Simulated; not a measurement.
# Ta4N3: what the fields show

```xyz
14
Lattice="0.0000 4.3076 4.3076 4.3076 0.0000 4.3076 4.3076 4.3076 0.0000" Properties=species:S:1:pos:R:3 pbc="T T T"
Ta    0.0000    0.0000    0.0000
Ta    2.1538    2.1538    0.0000
Ta    2.1538    0.0000    2.1538
Ta    4.3076    2.1538    2.1538
Ta    0.0000    2.1538    2.1538
Ta    2.1538    4.3076    2.1538
Ta    2.1538    2.1538    4.3076
Ta    4.3076    4.3076    4.3076
N     4.3076    4.3076    2.1538
N     4.3076    2.1538    4.3076
N     6.4614    4.3076    4.3076
N     2.1538    4.3076    4.3076
N     4.3076    6.4614    4.3076
N     4.3076    4.3076    6.4614
```

Space group Pm-3m; a generated structure, not necessarily the stable one.

These are results of DFT LDA, scalar-relativistic, plane waves, PAW, not measurements.

Core electrons are frozen (PAW), and the valence fields are smoothed inside the atomic spheres.

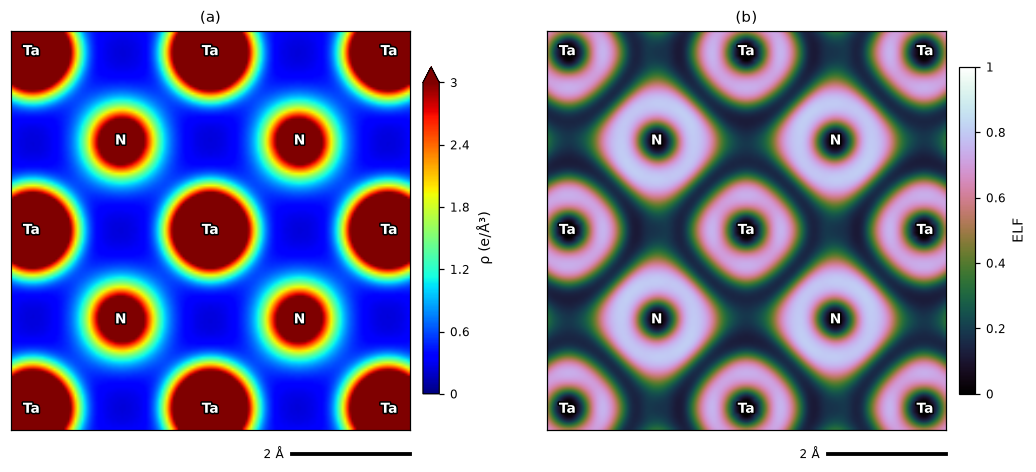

Figure 1. (a) valence pseudo-density; (b) ELF on the (101) plane of the calculation cell.

Q: Read the bonding off the picture.

A:
- Atoms in the plane: Ta and N.
- Ta–N (2.15 Å): the density is about 0.61 e/Å³ at the midpoint; the ELF peaks at about 0.80 in the valence shell of N, 0.6 Å from its nucleus, and is about 0.15 at the midpoint; no shared electron pair shows on this line.
- Ta–Ta (3.05 Å): ρ is about 0.24 e/Å³ halfway; the ELF is about 0.20 at the midpoint: no localised pair shows between them.
- Between the atoms the lowest density in this plane is 0.24 e/Å³.
- The features right at Ta lie inside the PAW spheres, where the map follows smoothed inner orbitals and isn't to be read closely.

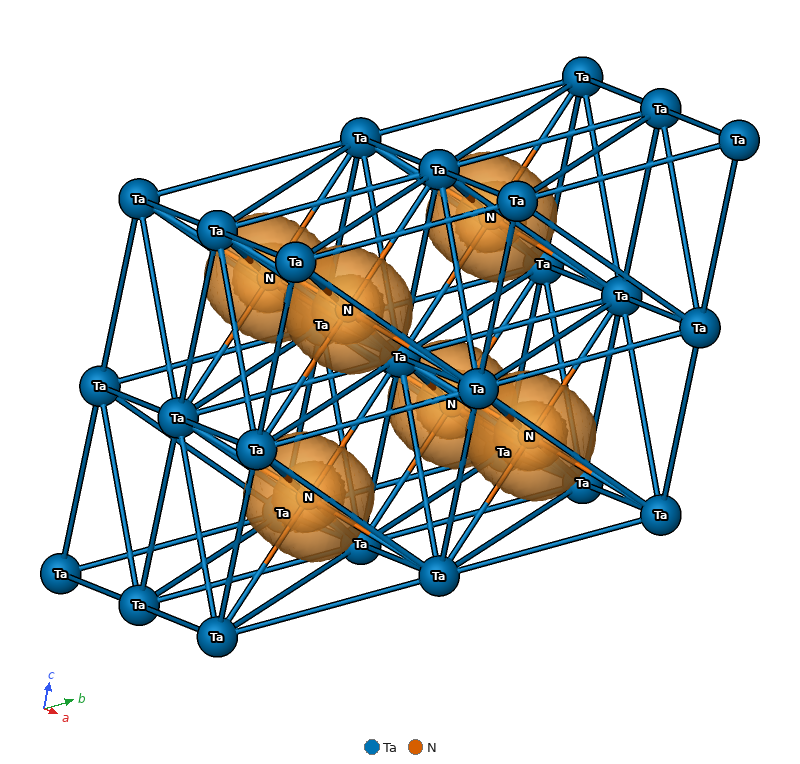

Figure 2. Isosurface of the electron localisation function at 0.7 (orange), seen slightly off an axis. Core shells and regions of very low density are left out. Sticks mark near contacts.

Q: What do the ELF domains correspond to?

A: At this value the surface marks out six regions wrapped around N (the valence shell of each), counted in one cell of 14 atoms. Regions shared between cells count once.

Q: Metal or insulator at this level of theory?

A: It has no gap at the Fermi level in this calculation; for some compounds with open d or f shells that is a failure of the functional, or of the magnetic order tried, and not a property.

Cost: the LDA cell relaxation behind this (14 atoms in its input) needed 63 s (wall time) on 8 threads of Intel Xeon Platinum 8375C (Ice Lake), with a peak memory of 1.4 GiB. Launch command: `dft run input.yaml --threads 8 --pin off --max-ram 24576MiB --backend cpu --events-out ev --progress --plain --runs-dir out`. The host was shared, so the time is rough. The program was a development build.
